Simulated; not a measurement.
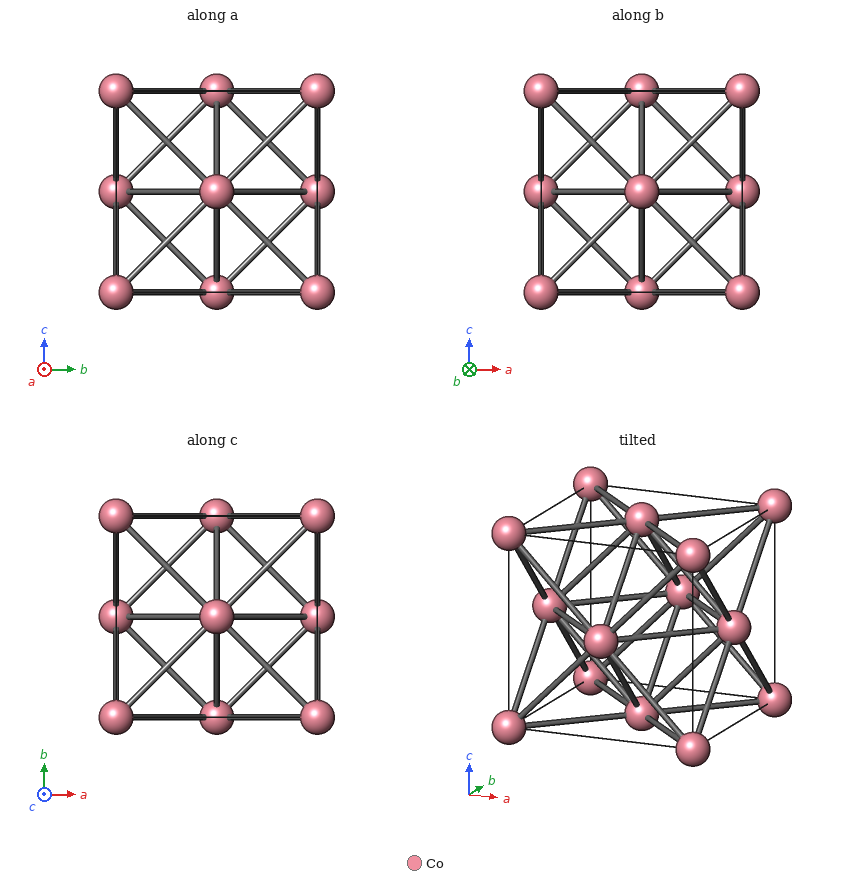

This ball-and-stick model is shown along the a axis, along the b axis, along the c axis and slightly off an axis. The frame is the conventional unit cell; atoms at its boundary are shown with their periodic copies.

Lattice parameters: a = 3.5168 Å, b = 3.5168 Å, c = 3.5168 Å, α = 90.000°, β = 90.000°, γ = 90.000°.

Give the structure in the form of a CIF in P1 with every atom of the cell.

Answer.
```cif
data_structure
_symmetry_space_group_name_H-M 'P 1'
_symmetry_Int_Tables_number 1
_cell_length_a 3.5168
_cell_length_b 3.5168
_cell_length_c 3.5168
_cell_angle_alpha 90.000
_cell_angle_beta 90.000
_cell_angle_gamma 90.000
_cell_volume 43.50
loop_
_atom_site_label
_atom_site_type_symbol
_atom_site_fract_x
_atom_site_fract_y
_atom_site_fract_z
_atom_site_occupancy
Co1 Co 0.0000 0.0000 0.0000 1
Co2 Co 0.0000 0.5000 0.5000 1
Co3 Co 0.5000 0.0000 0.5000 1
Co4 Co 0.5000 0.5000 0.0000 1
```

The initial geometry was a structure type filled with this element by a generator (whether the element takes this form wasn't checked). The cell was then set to another volume. It went into a calculation with the program.

Cost: the PBE single point with spin-orbit coupling behind this took 20 s on 4 threads (processor not recorded). The program was a development build.
